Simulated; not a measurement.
System: zincblende ZnSe, space group F-43m (No. 216), 2 atoms in the primitive cell, relaxed with r2SCAN; unstrained, cubic a = 5.665 Å. The cell is sheared in the xy plane (engineering strain), and the atoms are relaxed again with r2SCAN. Points keep the names of the unstrained cell; those that the strain makes unlike carry their directions on the cubic axes x, y, z. PBE, built-in PAW set, no spin polarisation, no spin-orbit coupling, 8×8×8 k mesh, 420 eV cutoff, Fermi-Dirac smearing of 0.02 eV.

At 0 % the lowest conduction levels at the points plotted lie 1.29 eV (Γ), 2.55 eV (L [1−1−1]/[1−11]) and 2.55 eV (L [11−1]/[111]) above the valence top at Γ.

**How does each level move from 0 % to +5 %?**

Γ falls by 0.17 eV, L [1−1−1]/[1−11] falls by 0.34 eV and L [11−1]/[111] rises by 0.03 eV. Unstrained, the L points are equivalent. At +5 % the lowest conduction level is 2.21 eV at L [1−1−1]/[1−11] and 2.58 eV at L [11−1]/[111] above the valence top, a splitting of 0.37 eV, or 75 meV for each 1 % of strain on average. The lowest is the one at Γ, over the whole range, so among these points the gap stays direct.

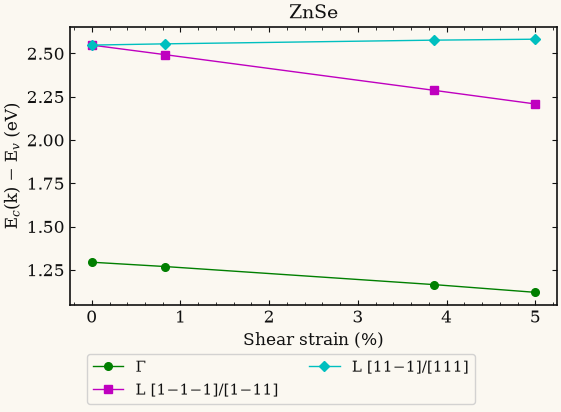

Lowest conduction level at each named k point, counted from the valence-band top at Γ.

```csv
strain,Γ (eV),L [1−1−1]/[1−11] (eV),L [11−1]/[111] (eV)
0 %,1.29,2.55,2.55
+0.82 %,1.27,2.49,2.56
+3.86 %,1.16,2.29,2.58
+5 %,1.12,2.21,2.58
```

The strain splits the threefold valence top at Γ, and levels count from its highest part. Spin-orbit coupling is left out, which matters for Se. LDA, GGA and most meta-GGA functionals understate gaps.

Timing: 4 timed runs behind this (PBE single point; inputs of 2 atoms) took 1.1 to 5.4 s of wall time each, on 2 to 4 threads of AMD EPYC 7R13 (Zen 3) or Intel Xeon at 2.5 GHz (Skylake/Cascade Lake), where recorded. Launch command of the longest: `dft run input.yaml --threads 4 --pin off --max-ram 4608MiB --backend cpu --events-out ev --progress --plain --runs-dir out`. Some hosts were shared, and the program was a development build.
